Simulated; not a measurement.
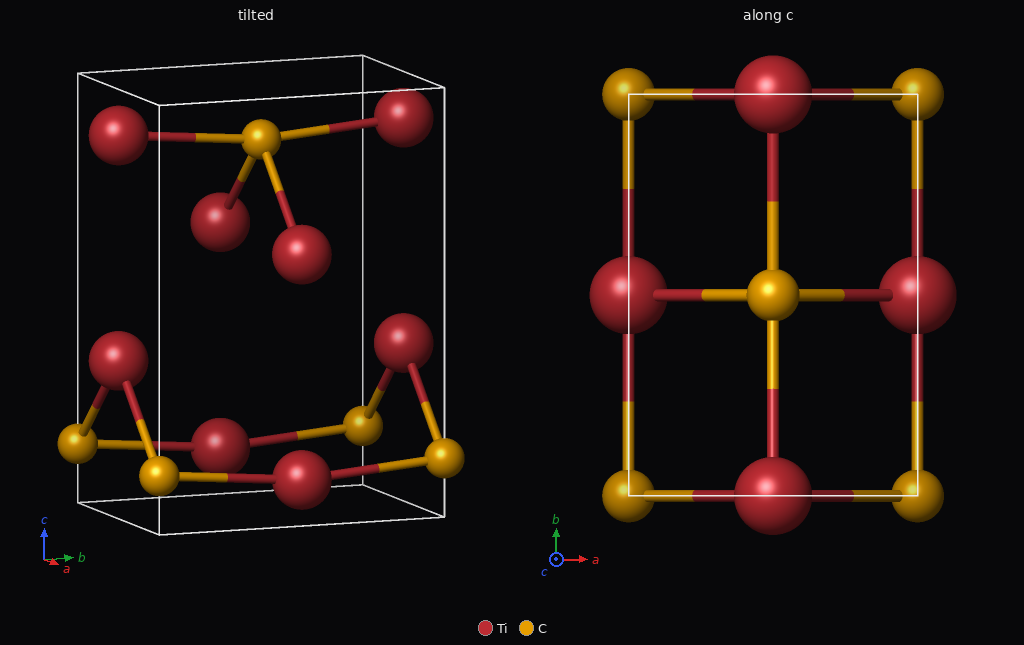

We look at a ball-and-stick model of the crystal slightly off an axis and along the c axis. The edges of the conventional unit cell are marked.

Ti2C, space group Pmmn (No. 59), a = 3.076 Å, b = 4.275 Å, c = 6.059 Å, α = 90.00°, β = 90.00°, γ = 90.00°. Starting structure: a structure type filled with these elements by a generator (whether the compound takes this form wasn't checked). Earlier steps of the study may have refined or changed the cell and positions. It was run through an electronic-structure code as a DFT input.

This one geometry was computed with an electronic-structure code (DFT, plane waves, PAW) at three levels of theory: LDA, r2SCAN and PBE.

Which level gives the highest pressure at this volume, and what does that say about its equilibrium volume?

Highest: PBE (0.0 GPa), which points to the largest equilibrium volume. Lowest, with the smallest volume: LDA (-9.7 GPa). Levels within 0.5 GPa of each other can't be told apart.

How does the band gap change with the level of theory?

All levels give a metal.

Collect the results in a table.

| level | cutoff (eV) | k-mesh of the run's cell | gap (eV) | pressure (GPa) |
| --- | --- | --- | --- | --- |
| LDA | 420 | 12×10×6 | metal | -9.7 |
| r2SCAN | 500 | 12×10×6 | metal | -1.1 |
| PBE | 420 | 12×10×6 | metal | 0.0 |

Gaps are taken on the k-mesh, the band path or extra points of each run.

Wall time of the runs with 6 atoms in the input: PBE single point, 31 s; LDA single point, 32 s; r2SCAN single point, 46 s. They ran on 4 threads of Arm Neoverse V2. Launch command: `dft run input.yaml --threads 4 --pin off --max-ram 8192MiB --backend cpu --events-out ev --progress --plain --runs-dir out`. This isn't a like-for-like benchmark. The hosts were shared, so the times are rough. The program was a development build.
